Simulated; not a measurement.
System: Bi2Te3.

Input

```
crystal:
  lattice:
    - [2.1957198825, 1.2676994652, 10.4536323416]
    - [-2.1957198825, 1.2676994652, 10.4536323416]
    - [0.0, -2.5353989304, 10.4536323416]
  atoms:
    - { symbol: Bi, position: [0.3983600948, 0.3983600948, 0.3983600948] }
    - { symbol: Bi, position: [0.6016399052, 0.6016399052, 0.6016399052] }
    - { symbol: Te, position: [0.2135944935, 0.2135944935, 0.2135944935] }
    - { symbol: Te, position: [0.7864055065, 0.7864055065, 0.7864055065] }
    - { symbol: Te, position: [0.0, 0.0, 0.0] }
kpoints:
  mp_grid: { grid: [4, 4, 4] }
  band_path:
    path:
      - [0.0, 0.0, 0.0]
      - [0.5, 0.5, 0.5]
      - [0.8235292519, 0.1764707481, 0.5]
      - [0.5, -0.1764707481, 0.1764707481]
      - [0.5, 0.0, 0.0]
      - [0.3382353741, -0.3382353741, 0.0]
      - [0.6617646259, 0.0, 0.3382353741]
      - [0.5, 0.0, 0.5]
    npoints: 1
hamiltonian:
  xc: pbe0
scf:
  occupations: { method: fixed }
  n_extra_bands: 5
output:
  forces: true
  stress: true
  eigenvalues: true
  write_density: true
  write_potential: true
  elf: true
  volumetric_format: npy
```

Below, planes, directions and counts refer to the conventional cell (a = 4.39 Å, b = 4.39 Å, c = 31.36 Å, α = 90.00°, β = 90.00°, γ = 120.00°).

Space group R-3m; started from the tetradymite prototype, which need not be the ambient phase.

Theory: DFT, PBE0, plane waves, PAW.

Q: What can the converged valence pseudo-density and electron localisation function tell about the bonding?

A: Bi–Te (3.06 Å): ρ is about 0.3 e/Å³ halfway; the ELF peaks at about 0.70 in the valence shell of Te, 1.3 Å from its nucleus, and drops to about 0.35 between the two atoms.
Bi–Te (3.25 Å): ρ at the midpoint is about 0.2 e/Å³; the ELF peaks at about 0.65 in the valence shell of Te, 1.3 Å from its nucleus, and drops to about 0.30 between the two atoms.

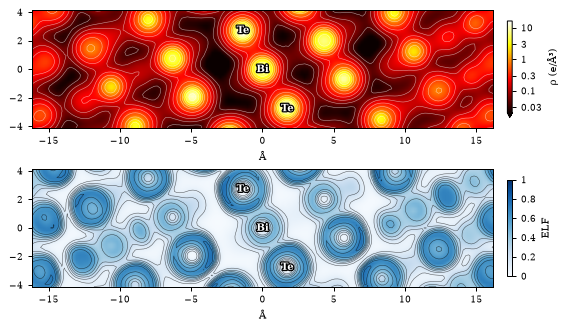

Computed valence pseudo-density and electron localisation function on the (111) plane of the conventional cell, in this order. Atoms just off the plane (Bi, 0.3 Å away and Te, 0.3 Å away) can leave unmarked features too.

In a PAW calculation such maps are meaningful between the atoms, not at the nuclei.

The PBE0 single point behind this (5 atoms in its input) took 99 s of wall time on one NVIDIA H100 GPU, with 2 threads of AMD EPYC 7R13 (Zen 3). The host was shared with other jobs. The program was a development build.
